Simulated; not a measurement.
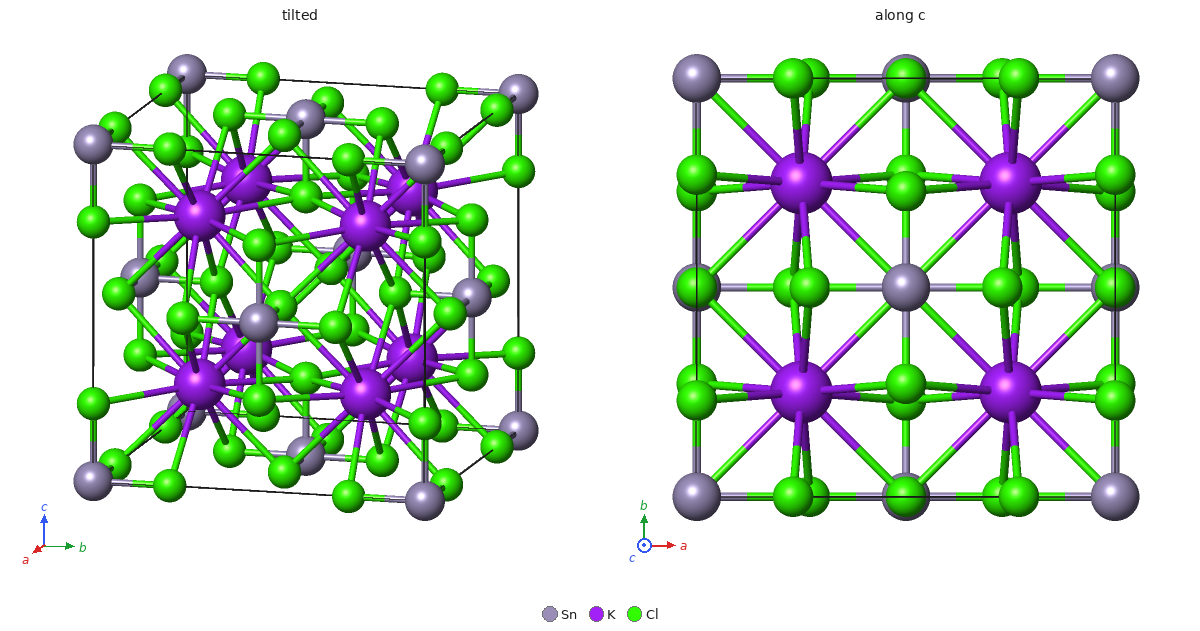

View slightly off an axis and along the c axis, drawn as a ball-and-stick model. The box is the conventional unit cell; atoms on or close to its faces, edges and corners are drawn wherever they repeat. Cell: a = 10.01 Å, b = 10.01 Å, c = 10.01 Å, α = 90.00°, β = 90.00°, γ = 90.00°.

The geometry is that of a generated cell, made by putting these elements into a known structure type (the compound may or may not exist in this form), without relaxation. A calculation with the program used it as input.

Question: Describe the crystal.

Answer: Chemical formula K2SnCl6. It is face-centred cubic, space group Fm-3m (No. 225). In the cell are 8 K, 4 Sn, 24 Cl, which makes 4 formula units. Each Sn atom is coordinated by six Cl in an octahedral arrangement at about 2.3 Å. The K atoms are each bonded to twelve Cl in a cuboctahedral arrangement at about 3.5 Å. Around each Cl lie four K and one Sn in a distorted square pyramidal arrangement (about 3.5 Å to K, 2.3 Å to Sn). With all bonds counted the structure is a three-dimensional framework. Leaving out the bonds to K, what remains is separate SnCl6 groups.

All computed values are from DFT, PAW plane waves, r2SCAN, spin-orbit. Settings: an energy cutoff of 500 eV, k-points about 0.22 Å⁻¹ apart, Fermi-Dirac smearing of 0.1 eV, no moments seeded, so the run stays non-magnetic, spinor wavefunctions.

Question: Metal or not?

Answer: An insulator at this level, with a gap of 4.38 eV on the k-mesh.

Question: What are the atomic charges by Bader's partition?

Answer: K +0.90 e; Sn +2.26 e; Cl -0.68 e.

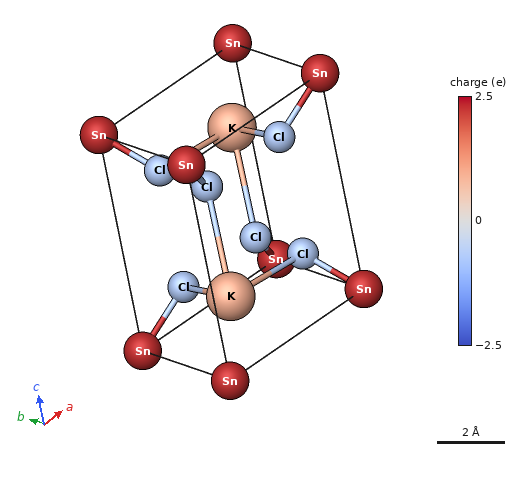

The atoms coloured by those charges. The run's cell of 9 atoms is drawn, so axes and origin can differ from the first picture.

Question: Are forces and stress small enough to call this relaxed?

Answer: No. The largest force is 2.42 eV/Å, on Cl. The pressure is 6.4 GPa, so the cell would expand.

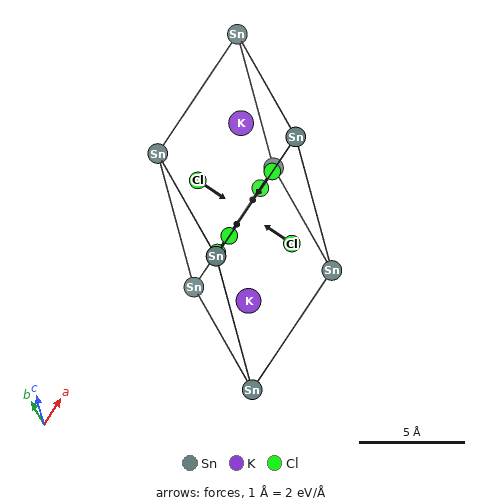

The forces as arrows. The run's cell of 9 atoms is drawn, so axes and origin can differ from the first picture.

The run behind this (9 atoms in its input) took 52 s (wall time) on 4 threads (processor not recorded). The program was a development build.
